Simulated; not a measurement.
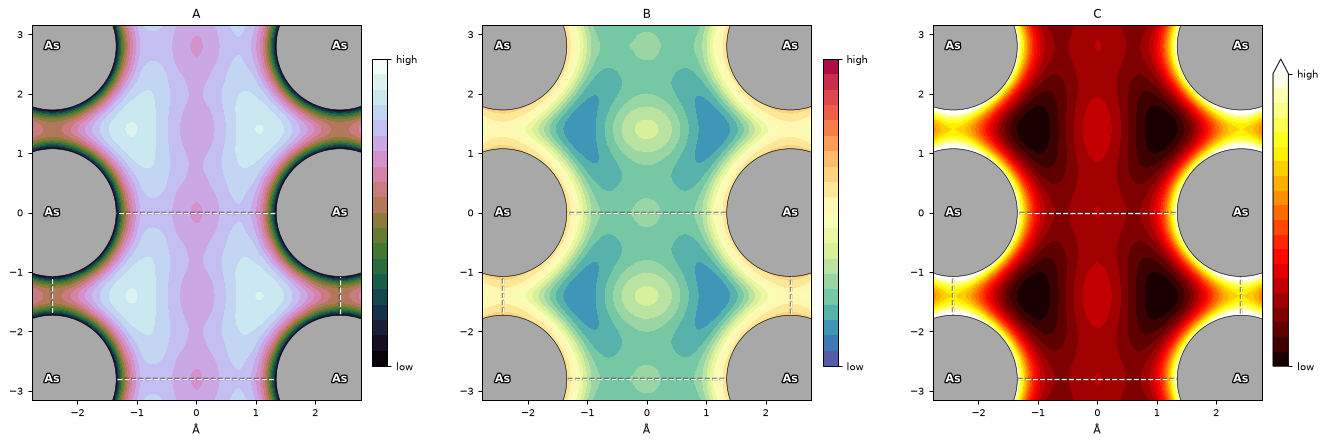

As: 3 fields on the (100) plane of the conventional cell, with unlabelled colour scales. Grey discs cover the atomic cores.

Space group P6/mmm; set up as As, omega (AlB2-type); a generated structure, not necessarily the stable one; a base cell at its own volume; computed without spin polarisation.

Theory: DFT, r2SCAN, plane waves (500 eV) with PAW, scalar-relativistic.

### Match the panels to the quantities (electron localisation function, electrostatic potential energy of an electron and valence pseudo-density).

Panel A: electrostatic potential energy of an electron (low next to the atoms, rising into the space between them). Panel B: electron localisation function. Panel C: valence pseudo-density. From the grid: As–As (2.80 Å): the density is about 0.3 e/Å³ at the midpoint; the ELF peaks at about 0.65 between the atoms.

The r2SCAN equation of state behind this (3 atoms in its input) needed 23 s (wall time) on one thread of Intel Xeon Platinum 8259CL (Skylake/Cascade Lake). The host was shared, so the time is rough. The program was a development build.
